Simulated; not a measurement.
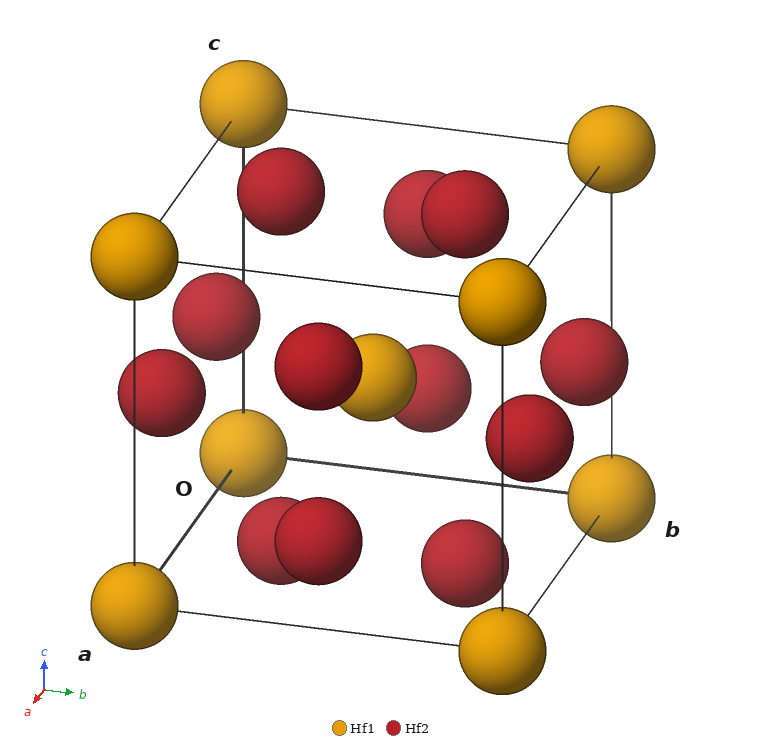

For Hf, the input geometry of an electronic-structure calculation (not necessarily at equilibrium); the starting structure was generated, so it need not be a known form of this composition: one unit cell; atoms that symmetry makes equivalent share a colour (atoms on faces, edges and corners are repeated). All values are computed from the atomic coordinates in the standard setting (tolerance 0.002 Å).

a = 5.712 Å, b = 5.712 Å, c = 5.712 Å, α = 90.00°, β = 90.00°, γ = 90.00°; space group Pm-3n (No. 223).

One atom of each site: Hf1 (0, 0, 0); Hf2 (1/4, 0, 1/2).

Question: Give the multiplicity, Wyckoff letter and site symmetry of each site.

Answer:
```
site  Wyckoff  symmetry
 Hf1       2a      m-3.
 Hf2       6c     -4m.2
```

Question: How many free positional parameters does the structure have?

Answer: 0: Hf1 0, Hf2 0.

The calculation behind this (8 atoms in its input) took 7.9 s of wall time on 4 threads of Arm Neoverse V2, with a peak memory of 0.86 GiB. The host was shared, and the program was a development build.
